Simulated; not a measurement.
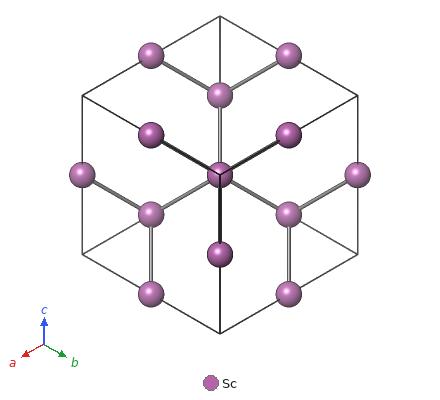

Sc (Fd-3m, No. 227): the end point of a relaxation with DFT, r2SCAN, plane waves (500 eV) with PAW, scalar-relativistic; the starting structure was generated, so it need not be a known form of this composition.

```cif
data_structure
_symmetry_space_group_name_H-M 'Fd-3m:1'
_symmetry_Int_Tables_number 227
_cell_length_a 6.3571
_cell_length_b 6.3571
_cell_length_c 6.3571
_cell_angle_alpha 90.000
_cell_angle_beta 90.000
_cell_angle_gamma 90.000
_cell_volume 256.90
loop_
_atom_site_label
_atom_site_type_symbol
_atom_site_symmetry_multiplicity
_atom_site_Wyckoff_symbol
_atom_site_fract_x
_atom_site_fract_y
_atom_site_fract_z
_atom_site_occupancy
Sc1 Sc 8 b 0.25000 0.25000 0.75000 1
```

What will a HAADF-like image along [111] show? Simulation: incoherent imaging, intensity Z^1.7 per atom, probe width 1.30 Å, thin sample. Shot noise was added.

Answer. The columns repeat on a hexagonal net with a repeat of 2.60 Å (plane group p6mm). All columns are alike (Sc). The shortest distance between visible columns is 2.60 Å in projection. Along the beam the structure repeats every 11.01 Å (by the cell; the image doesn't show it).

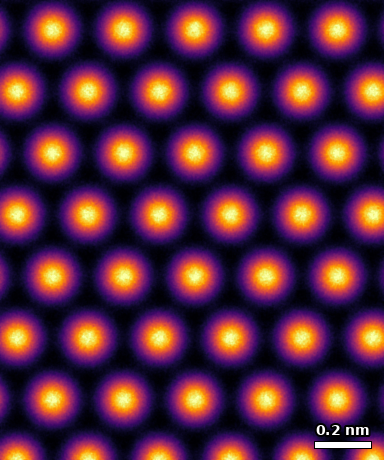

The simulated image.

The r2SCAN relaxation behind this (2 atoms in its input) needed 38 s of wall time on one thread of Intel Xeon Platinum 8259CL (Skylake/Cascade Lake). Launch command: `dft run input.yaml --threads 1 --pin off --max-ram 3584MiB --backend cpu --events-out ev --progress --plain --runs-dir out`. The host was shared, so the time is rough. The program was a development build.
